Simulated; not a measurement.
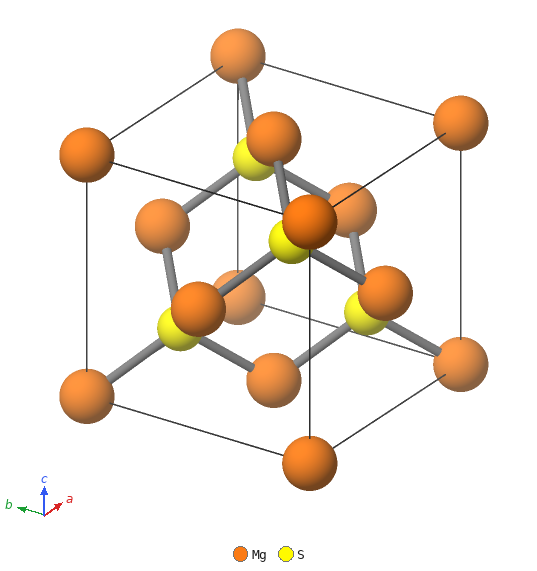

A ball-and-stick rendering, viewed from a general direction. The outline marks the conventional unit cell.

MgS, space group F-43m (No. 216), a = 5.72 Å, b = 5.72 Å, c = 5.72 Å, α = 90.00°, β = 90.00°, γ = 90.00°.

Electronic-structure method: DFT, r2SCAN, plane waves, PAW. Parameters: cutoff 500 eV, k-points about 0.32 Å⁻¹ apart, no spin polarisation.

Q: What does the calculation say: metal or gapped?

A: An insulator at this level, with a gap of 3.98 eV, direct.

Q: What value of the electronic dielectric constant results?

A: ε∞ averages 3.8.

Origin of the cell: a structure type filled with these elements by a generator (whether the compound takes this form wasn't checked). The cell was then strained or its atoms displaced on purpose. The program was used for an electronic-structure calculation on it.

Time and hardware: the run behind this (2 atoms in its input) needed 22 s of wall time on 2 threads of AMD EPYC 7R13 (Zen 3), with a peak memory of 0.85 GiB. The host was shared, and the program was a development build.
